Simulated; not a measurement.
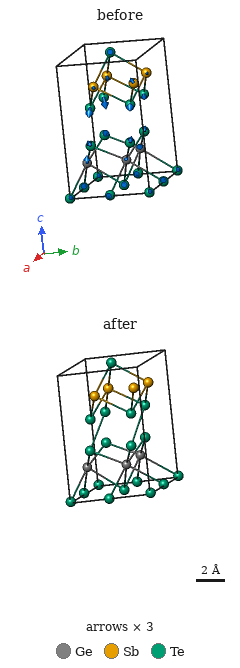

The structure of solid Ge3Sb4Te12 (a generated structure, set up in P1) (coarse preliminary run) before (top) and after (bottom) a relaxation, at one scale. The blue arrows give the displacements (the part carried along by the change of the cell is left out), magnified 3 times.

A ball-and-stick model of the cell of the calculation, reduced to other axes, seen slightly off an axis. Lengths and directions refer to the drawn axes.

Case: 1 of 4 Ge atoms taken out at random.

Theory: DFT PBE, scalar-relativistic, plane waves, PAW. (plane-wave cutoff 420 eV; k-point mesh 2 × 2 × 2; occupations gaussian; smearing width 0.1 eV; mesh shifted by (0.5, 0.5, 0.5); no spin polarisation; cell and atoms relaxed; force threshold 0.04 eV/Å; at most 50 steps)

### What changed between the two?

The largest moves relative to the cell, 0.34 Å, are those of Te atoms. By element the largest moves are Te 0.34 Å, Ge 0.22 Å, Sb 0.17 Å. The volume changes by −3.8 %, with a 8.310 → 8.389 Å (+0.9 %), b 8.310 → 8.472 Å (+1.9 %), c 11.454 → 11.381 Å (−0.6 %), α 68.7° → 65.0°, β 68.7° → 63.2°, γ 60.0° → 58.8°. Among the contacts that change: Te–Te 3.890 → 3.156 Å, Te–Te 3.871 → 3.195 Å, Te–Te 3.899 → 3.267 Å, Te–Te 3.847 → 3.253 Å. New bonds form, among them: Te–Te (3.87 → 3.19 Å), Te–Te (3.89 → 3.16 Å). Bond angles that change, for instance: Te–Ge–Te 171.8° → 161.0°, Te–Ge–Te 169.5° → 160.2°, Ge–Te–Sb 177.8° → 169.4°. The space group stays P1 (No. 1). After 13 accepted moves (14 points after the start) the energy has fallen by 31.4 meV per atom. The largest force component goes from 0.64 to 0.023 eV/Å. The pressure goes from −0.87 to −0.03 GPa. At 1 point the geometry stayed and the basis and grid were re-selected for the new cell (energy shift of 0.2 meV per atom at most each time).

Limits of the set-up: the k-point mesh is coarse for a cell with partly filled bands.

The PBE cell relaxation behind this (19 atoms in its input) took 4.3 min (wall time) on 4 threads of AMD EPYC 7R43 (Zen 3), with a peak memory of 2.4 GiB. Command: `dft run input.yaml --threads 4 --pin off --max-ram 9216MiB --backend cpu --events-out ev --progress --plain --runs-dir out`. The host was shared with other jobs. The program was a development build.
